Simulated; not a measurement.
# Ga2SbAs: single-point calculation

System: Ga2SbAs (P-4m2, 4 atoms in the cell).
Method: DFT, r2SCAN, plane waves, PAW, no spin polarisation.

The structure was built on a prototype by a generator; it need not be a known phase. The geometry comes from this level: r2SCAN. It belongs to a series of runs on one base structure; here: hamiltonian.pseudopotentials = paw dft.

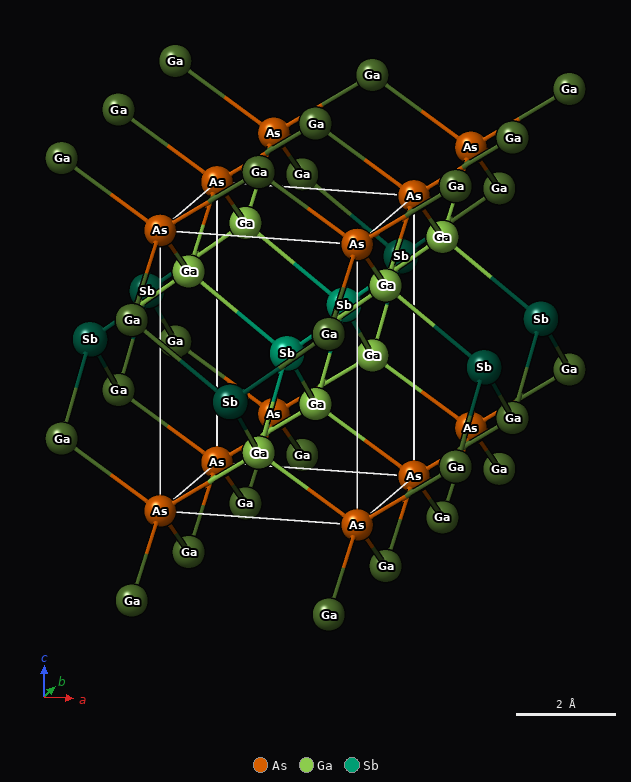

*The structure as given in the input (ball-and-stick view of the cell of the calculation, repeated 1 × 2 × 1, seen slightly off an axis; neighbours outside the cell are drawn fainter).*

Results in brief

| quantity | value |
| --- | --- |
| outcome | converged |
| space group (tolerance 0.01 Å) | P-4m2 (115) |
| electrons treated | 78 |
| free energy | −30980.9809 eV |
| Fermi energy | 8.969 eV |
| band gap | 0.26 eV |
| pressure | 0.05 GPa |
| largest force (length of the vector) | 0.001 eV/Å |
| hardware | 4 threads of an Arm (aarch64) CPU, shared host |
| wall time | 26 s (CPU time 1.7 min) |
| peak memory | 3 GiB |

Remarks

Settings noted for this run: hamiltonian.pseudopotentials = paw dft.

Input
```yaml
crystal:
  lattice:
    - [4.1783220452, 0.0, 0.0]
    - [0.0, 4.1783220452, 0.0]
    - [0.0, 0.0, 5.8968010776]
  atoms:
    - { symbol: As, position: [0.0, 0.0, 0.0] }
    - { symbol: Ga, position: [0.0, 0.5, 0.7670796074] }
    - { symbol: Sb, position: [0.5, 0.5, 0.5] }
    - { symbol: Ga, position: [0.5, 0.0, 0.2329203926] }
kpoints:
  mp_grid: { grid: [4, 4, 4] }
hamiltonian:
  xc: r2scan
  pseudopotentials: { kind: paw, source: dft }
scf:
  occupations: { method: fermi_dirac, width: 0.02 }
  n_extra_bands: 5
output:
  forces: true
  stress: true
  eigenvalues: true
```

Run as:
```bash
dft run input.yaml --threads 4 --pin off --max-ram 3686MiB --backend cpu --events-out ev --progress --plain --runs-dir out
```

What the program printed
```
scf.n_extra_bands = 5 over 39 filled bands (N_el = 78.0): the run solves 44 bands
Engine: dft, aarch64-unknown-linux-gnu
Pseudopotentials: kind: paw
Pseudopotential: As, paw, valence charge 15, recommended cutoff 550 eV (normal), As.paw
Pseudopotential: Ga, paw, valence charge 21, recommended cutoff 1300 eV (meta_gga), Ga.paw
Pseudopotential: Sb, paw, valence charge 21, recommended cutoff 460 eV (normal), Sb.paw
Functional definition: r2SCAN
  parameter k0 = 0.174
  parameter k1 = 0.065
  parameter a1 = 4.9479
  exchange = r2scan_x(k0 = k0, k1 = k1, a1 = a1)
  correlation = r2scan_c
Crystal: 4 atoms, lattice volume = 102.949 Å³
Basis set: ecut = 1300 eV, 11043 PW (Γ), exchange–correlation on 288×288×400 points (64 copies of the dense FFT grid, shifted against one another)
Bands: 44, of which v1, the nominal top of the filled ones, is band 39 counted from 1 (38 counted from 0)
Symmetry: 8 space group operations
Space group: P-4m2 (ITA 115), of the structure as read, at distance tolerance 4.7e-5 Å
k-points: 18 of 64 (time reversal used)
Non-local potential: As, projectors of the file, l = 0: 2, l = 1: 2, l = 2: 3, l = 3: 1
Non-local potential: Ga, projectors of the file, l = 0: 3, l = 1: 3, l = 2: 3, l = 3: 2
Non-local potential: Sb, projectors of the file, l = 0: 2, l = 1: 4, l = 2: 3, l = 3: 2
PAW form: soft (Blöchl's): semilocal exchange-correlation on the pseudo side does not see the compensation charge
PAW frozen core: As, regenerated for the run's functional (the file was generated under x = pbe(κ = 0.804, μ = 0.2195149727645171), c = pbe(β = 0.06672455060314922))
PAW frozen core: Ga, regenerated for the run's functional (the file was generated under x = pbe(κ = 0.804, μ = 0.2195149727645171), c = pbe(β = 0.06672455060314922))
PAW frozen core: Sb, regenerated for the run's functional (the file was generated under x = pbe(κ = 0.804, μ = 0.2195149727645171), c = pbe(β = 0.06672455060314922))
PAW one-centre angular grid: As, 590 points (default); XC on 160 Gauss nodes
PAW one-centre angular grid: Ga, 590 points (default); XC on 160 Gauss nodes
PAW one-centre angular grid: Sb, 590 points (default); XC on 224 Gauss nodes
Initial density: superposition of atomic densities (chi_scale 0.1, normalization cell, long waves kept (reshape's long-wave potential 0.01 eV rms))
Initial wavefunctions: pseudopotential atomic-orbital guess
Functional: x = r2scan, c = r2scan; τ floored in thin density (d = 2e-4 eV/Å³)
iter 1 solved again at ethr=1.80e-3 eV; its pass at ethr=3.10e-3 eV (dr2=1.40e0 eV) is discarded
SCF iter   1: F=—  HF=-30980.827812 eV  |F-HF|=—  |Δ(HF+E_count)|=         —  Δρ=4.74e-2  dr2=1.41e0  dr2_τ=3.65e-2  ethr=1.80e-3  ⟨swp⟩=1.0  Hψ=3942  notcnv=0
preconditioner: auto → Resta (q_TF=auto, 2.605 Å⁻¹)  ε∞=3.1  [insulator: Δε(μ)=0.074 eV  Ē_g=15.164 eV  σ=0.020 eV  W_gap=0.71  n_scr=28 (ndim 8)  ℏωp=22.0 eV  f_vac=0.074  D(μ)=0.52/eV (n_scr^D=0)  ε∞_Penn≈3.1]
SCF iter   2: F=—  HF=-30980.938997 eV  |F-HF|=—  |Δ(HF+E_count)|=   1.11e-1  Δρ=1.98e-2  dr2=3.25e-1  dr2_τ=5.72e-2  ethr=1.80e-3  ⟨swp⟩=3.1  Hψ=1297  notcnv=0
SCF iter   3: F=—  HF=-30980.979671 eV  |F-HF|=—  |Δ(HF+E_count)|=   4.07e-2  Δρ=1.08e-2  dr2=9.39e-2  dr2_τ=4.48e-3  ethr=4.16e-4  ⟨swp⟩=3.1  Hψ=1252  notcnv=0
SCF iter   4: F=—  HF=-30980.980430 eV  |F-HF|=—  |Δ(HF+E_count)|=   7.59e-4  Δρ=1.36e-3  dr2=2.27e-3  dr2_τ=1.38e-4  ethr=1.20e-4  ⟨swp⟩=3.1  Hψ=1263  notcnv=0
SCF iter   5: F=—  HF=-30980.980997 eV  |F-HF|=—  |Δ(HF+E_count)|=   5.67e-4  Δρ=5.58e-4  dr2=3.24e-4  dr2_τ=3.58e-5  ethr=2.91e-6  ⟨swp⟩=2.0  Hψ=1331  notcnv=0  defer=5
SCF iter   6: F=—  HF=-30980.981096 eV  |F-HF|=—  |Δ(HF+E_count)|=   9.86e-5  Δρ=1.05e-4  dr2=9.08e-6  dr2_τ=1.85e-6  ethr=4.15e-7  ⟨swp⟩=2.0  Hψ=1261  notcnv=0  defer=5
SCF iter   7: F=—  HF=-30980.980906 eV  |F-HF|=—  |Δ(HF+E_count)|=   1.89e-4  Δρ=2.44e-5  dr2=4.22e-7  dr2_τ=8.26e-8  ethr=1.16e-8  ⟨swp⟩=2.0  Hψ=1453  notcnv=0  defer=5
SCF iter   8: F=-30980.980906 eV  HF=-30980.980906 eV  |F-HF|=7.12e-9  |Δ(HF+E_count)|=   3.78e-7  Δρ=3.59e-6  dr2=1.04e-8  dr2_τ=1.09e-9  ethr=1.28e-10  ⟨swp⟩=8.6  Hψ=3965  notcnv=0
SCF 1 converged in 8 iterations: F = -30980.980906 eV  dr2 = 1.04e-8
  greatest PAW one-centre occupation: 1.000 electrons in one spin orbital (limit 2), on the Sb atom at site 2 (counted from 0), in its partial waves of l = 1
```

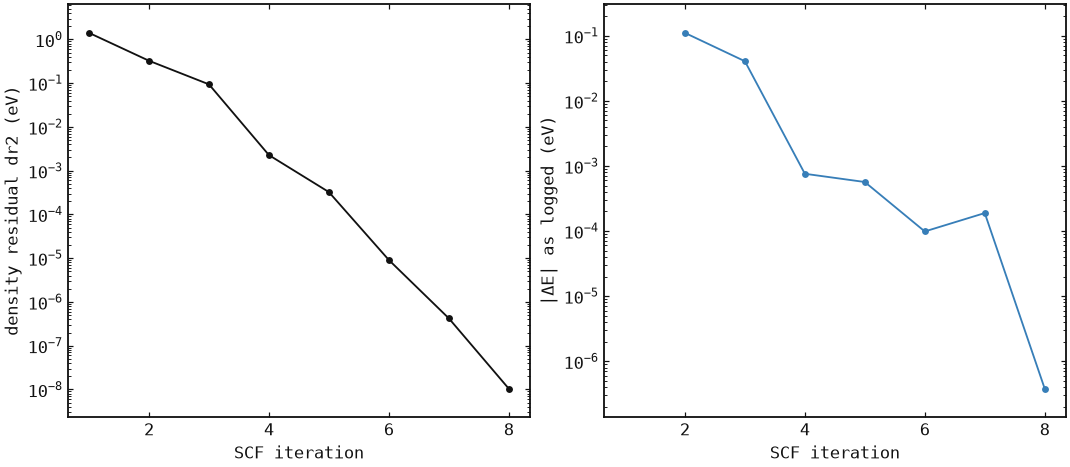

*Convergence of the self-consistent field: density residual dr2 and size of the energy change against the SCF iteration.*

The residual falls at every step.

```
SCF converged after 8 iterations
Free energy (F): -30980.980906 eV
Harris-Foulkes:  -30980.980906 eV  (|F-HF|=7.12e-9)
Internal energy: -30980.980888 eV  (E = F + TS)
E sigma→0 (E₀):  -30980.980897 eV
Entropy (-TS):   -0.000019 eV (-0.005 meV/atom)
Fermi energy:    8.969275 eV
--- Per-component energies (eV) ---
  E_band       = -2717.519382
  E_kinetic    = 2069.192666
  E_local      = -25704.321449  (includes V_loc(G=0)·N_el)
  E_nonlocal   = 3567.775789
  E_hartree    = 10242.260043
  E_xc         = -1321.634659
  E_vxc        = -732.919894  (∫ρ·V_xc dr)
  E_paw        = -9716.773364  (= ΣΔE_a)
  E_vpaw       = -2458.279732  (= ΣTr[D̂ρ^β])
  E_aug_tail   = 0.000094  (compensation charges beyond the density's cutoff)
  E_vtau       = 56.503016  (kinetic-family band-sum trace: ∫τ·v_τ [+ j·A + Jᵃ·Aᵃ] dr)
  E_ewald      = -10115.222932
  E_core_change = -2.257075  (= ΣΔE_core)
  E_smearing   = -0.000019  (= −TS)
  E_closure    = 0.000000  (closes the sum)
  Σ components = -30980.980906   (vs F -30980.980906, Δ=0.00e0)
--- Forces (eV/Å), atoms counted from 1 ---
  atom   1  As     0.00000000     0.00000000     0.00000000
  atom   2  Ga    -0.00000000     0.00000000    -0.00054501
  atom   3  Sb     0.00000000     0.00000000     0.00000000
  atom   4  Ga    -0.00000000     0.00000000     0.00054501
  max |Σ_I F_I| component: 1.39e-17 eV/Å
--- Stress (GPa, compression-positive) ---
        0.301800       0.000000      -0.000000
        0.000000       0.301800       0.000000
        0.000000       0.000000      -0.440282
  P = ⅓ Tr σ = 0.0544 GPa (0.544 kbar)
--- Band table (eV; the first three rows and the last of 18) ---
  k-point 0: bands = ["-139.6222", "-139.6222", "-90.4372", "-90.4228", "-90.4228", "-88.6541", "-88.6541", "-88.6497", "-88.6497", "-88.6380", "-88.6380", "-27.3161", "-27.3136", "-27.3136", "-27.3052", "-27.3041", "-20.4186", "-20.4186", "-20.4109", "-20.3997", "-20.3782", "-6.6892", "-6.6148", "-6.6148", "-6.6066", "-6.5761", "-6.5761", "-6.5694", "-6.5508", "-6.5405", "-6.5322", "-3.8820", "-1.0611", "1.7999", "5.9531", "5.9531", "8.7459", "8.8309", "8.8309", "9.0936", "10.2040", "10.6997", "12.2433", "12.2433"]
  k-point 1: bands = ["-139.6222", "-139.6222", "-90.4372", "-90.4228", "-90.4228", "-88.6541", "-88.6541", "-88.6497", "-88.6497", "-88.6380", "-88.6380", "-27.3161", "-27.3136", "-27.3136", "-27.3052", "-27.3041", "-20.4186", "-20.4186", "-20.4109", "-20.3997", "-20.3782", "-6.6816", "-6.6177", "-6.6097", "-6.6097", "-6.5816", "-6.5816", "-6.5668", "-6.5527", "-6.5401", "-6.5326", "-3.6935", "-1.6771", "2.7582", "6.1772", "6.1772", "6.7780", "8.1788", "8.1788", "9.9998", "10.8596", "11.1854", "12.0583", "13.2242"]
  k-point 2: bands = ["-139.6222", "-139.6222", "-90.4372", "-90.4228", "-90.4228", "-88.6541", "-88.6541", "-88.6497", "-88.6497", "-88.6380", "-88.6380", "-27.3161", "-27.3136", "-27.3136", "-27.3052", "-27.3041", "-20.4186", "-20.4186", "-20.4109", "-20.3996", "-20.3782", "-6.6703", "-6.6325", "-6.6003", "-6.6003", "-6.5914", "-6.5914", "-6.5621", "-6.5567", "-6.5396", "-6.5330", "-3.3998", "-2.2730", "4.3516", "4.9366", "6.5685", "6.5685", "7.4737", "7.4737", "10.3273", "10.6669", "11.8234", "12.5017", "14.8952"]
  k-point 17: bands = ["-139.6222", "-139.6222", "-90.4372", "-90.4228", "-90.4228", "-88.6541", "-88.6541", "-88.6497", "-88.6496", "-88.6380", "-88.6380", "-27.3146", "-27.3140", "-27.3140", "-27.3046", "-27.3044", "-20.4210", "-20.4210", "-20.3979", "-20.3947", "-20.3820", "-6.7020", "-6.6630", "-6.5996", "-6.5772", "-6.5748", "-6.5748", "-6.5492", "-6.5492", "-6.5476", "-6.5476", "-2.0130", "-0.2381", "1.9313", "1.9313", "5.2407", "5.2407", "5.4149", "5.4845", "13.1353", "13.1353", "13.3722", "13.8131", "13.8892"]
```
